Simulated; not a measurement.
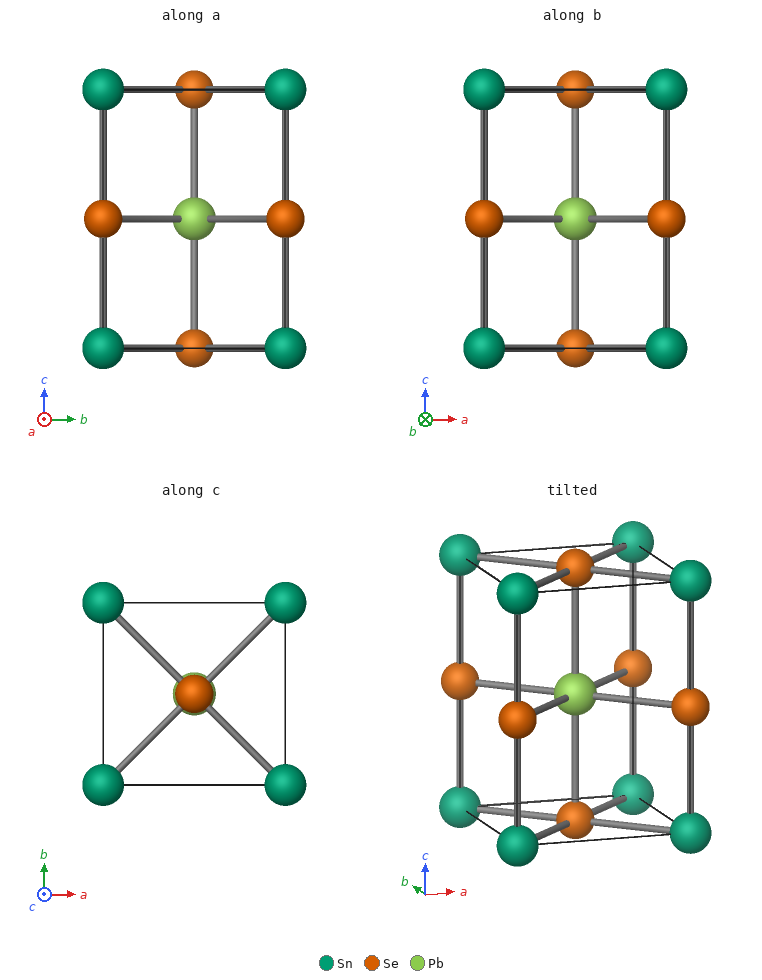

Ball-and-stick drawing of the structure, looking along the a axis, along the b axis, along the c axis and slightly off an axis. Lines trace the edges of the conventional unit cell.

Lattice parameters: a = 4.3083 Å, b = 4.3083 Å, c = 6.1147 Å, α = 90.000°, β = 90.000°, γ = 90.000°.

**Reconstruct the structure as a CIF with its space group and independent sites.**

```cif
data_structure
_symmetry_space_group_name_H-M 'P 4/m m m'
_symmetry_Int_Tables_number 123
_cell_length_a 4.3083
_cell_length_b 4.3083
_cell_length_c 6.1147
_cell_angle_alpha 90.000
_cell_angle_beta 90.000
_cell_angle_gamma 90.000
_cell_volume 113.50
loop_
_atom_site_label
_atom_site_type_symbol
_atom_site_symmetry_multiplicity
_atom_site_Wyckoff_symbol
_atom_site_fract_x
_atom_site_fract_y
_atom_site_fract_z
_atom_site_occupancy
Sn1 Sn 1 a 0.0000 0.0000 0.0000 1
Se1 Se 1 b 0.0000 0.0000 0.5000 1
Pb1 Pb 1 d 0.5000 0.5000 0.5000 1
Se2 Se 1 c 0.5000 0.5000 0.0000 1
```

Source of the structure: a structure type filled with these elements by a generator (whether the compound takes this form wasn't checked). Earlier steps of the study may have refined or changed the cell and positions. The program was used for an electronic-structure calculation on it.
